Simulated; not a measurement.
## Electronic structure of AlAs in real space

Input file:

```
crystal:
  lattice:
    - [4.0416544053, 0.0, 0.0]
    - [-2.0208272027, 3.5001753883, 0.0]
    - [0.0, 0.0, 9.9628367316]
  atoms:
    - { symbol: Al, position: [0.0, 0.0, 0.0] }
    - { symbol: As, position: [0.0, 0.0, 0.25] }
    - { symbol: Al, position: [0.3333333333, 0.6666666667, 0.3333333333] }
    - { symbol: As, position: [0.3333333333, 0.6666666667, 0.5833333333] }
    - { symbol: Al, position: [0.6666666667, 0.3333333333, 0.6666666667] }
    - { symbol: As, position: [0.6666666667, 0.3333333333, 0.9166666667] }
basis:
  ecutwfc: 420
kpoints:
  mp_grid: { grid: [12, 12, 3] }
hamiltonian:
  xc: pbe
scf:
  occupations: { method: gaussian, width: 0.02 }
output:
  forces: true
  stress: true
  eigenvalues: true
  populations: true
  write_density: true
  write_potential: true
  elf: true
  volumetric_format: npy
relax:
  adjacent_minimum: "off"
  f_tol: 0.01
  max_steps: 45
  cell: { stress_tol: 0.05 }
```

Command:

```sh
dft run input.yaml --threads 1 --pin off --max-ram 2560MiB --backend cpu --events-out ev --progress --plain --runs-dir out
```

The fields are those of the run's last geometry, not of the input's.

Space group F-43m; a generated structure, not necessarily the stable one.

Method: DFT PBE, scalar-relativistic, plane waves, PAW.

The density is the valence pseudo-density of a PAW calculation; it isn't the true density close to the nuclei.

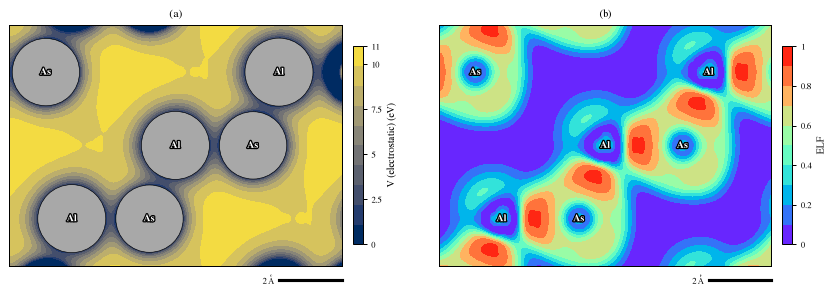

Figure 1. (a) electrostatic potential energy of an electron; (b) ELF on the (110) plane of the calculation cell. Grey discs cover the atomic cores in the potential map.

> What do the fields say about this system?

- Atoms in the plane: Al and As.
- Al–As (2.48 Å): the ELF peaks at about 0.90 between the atoms; localised, covalent bonding.
- Outside the cores the potential energy rises away from the atoms and is highest about 2.4 Å from the nearest atoms; its zero is arbitrary.

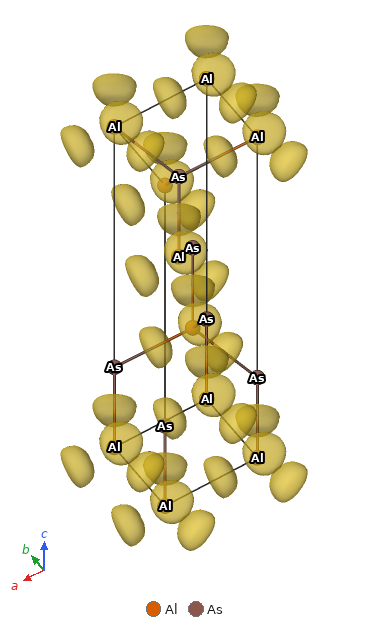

Figure 2. Isosurface of the ELF at 0.8 (yellow), seen at an oblique angle. Core shells and regions of very low density are left out. Sticks mark near contacts.

> What do the ELF domains correspond to?

At this value the surface marks out twelve regions between bonded Al–As atoms (shared pairs), counted in one cell of 6 atoms. Any copies at cell faces, edges or corners count once.

> Does the calculation make it a metal, or give it a gap?

It is gapped, with a Kohn–Sham gap of 1.5 eV at the computed k-points (the band edges may lie off the mesh, which would make the gap smaller).

Time and hardware: a run of the PBE cell relaxation behind this (6 atoms in its input) needed 53 s of wall time on one thread of Intel Xeon Platinum 8488C (Sapphire Rapids), with a peak memory of 0.49 GiB. The host was shared, and the program was a development build.
